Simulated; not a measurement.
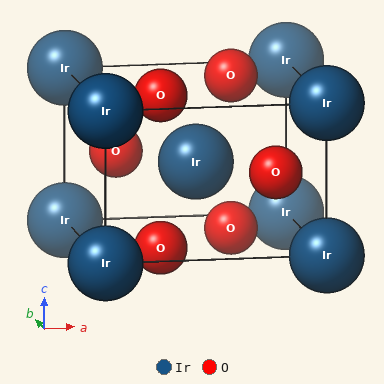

Spheres-only representation of a periodic structure, projected slightly off an axis. One simulation cell is outlined, and atoms on its boundary appear in each equivalent place.

```
CELL_PARAMETERS angstrom
4.57673 0.00000 0.00000
0.00000 4.57673 0.00000
0.00000 0.00000 3.16009
ATOMIC_POSITIONS crystal
Ir 0.00000 0.00000 0.00000
Ir 0.50000 0.50000 0.50000
O 0.30530 0.30530 0.00000
O 0.19470 0.80530 0.50000
O 0.69470 0.69470 0.00000
O 0.80530 0.19470 0.50000
```

Calculation details: DFT, PAW plane waves, r2SCAN; E_cut = 500 eV, Brillouin-zone sampling on a 7×7×11 mesh, Fermi-Dirac smearing of 0.1 eV, no spin polarisation.

How are the electrons shared out in a Bader analysis?

Ir +1.83 e; O -0.92 e.

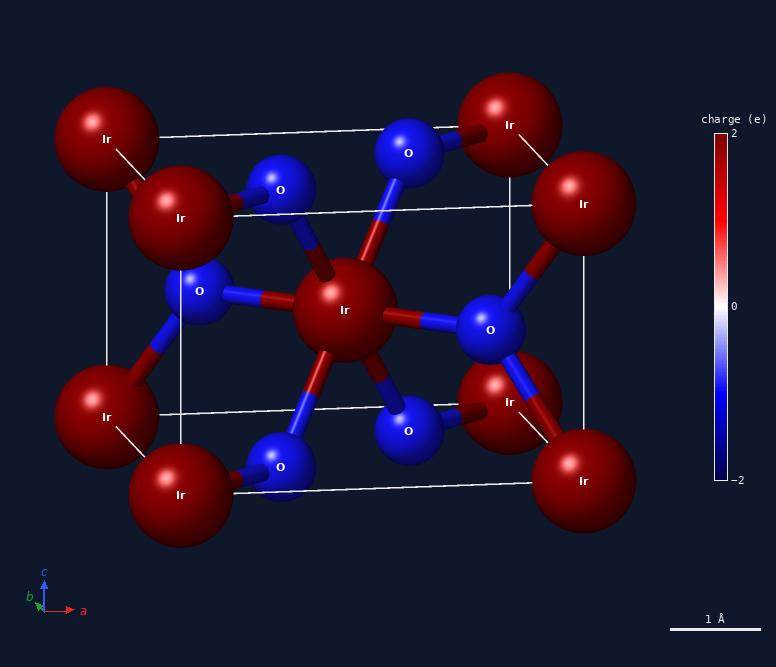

The atoms coloured by those charges.

The geometry is that of a generated cell, made by putting these elements into a known structure type (the compound may or may not exist in this form), without relaxation. The program was used for an electronic-structure calculation on it.

At this level of theory the cell isn't at rest (stretched, at -10 GPa), so its distances can differ from those at equilibrium, the more so the softer the solid.

Time and hardware: the run behind this (6 atoms in its input) took 81 s on one thread (processor not recorded). The program was a development build.
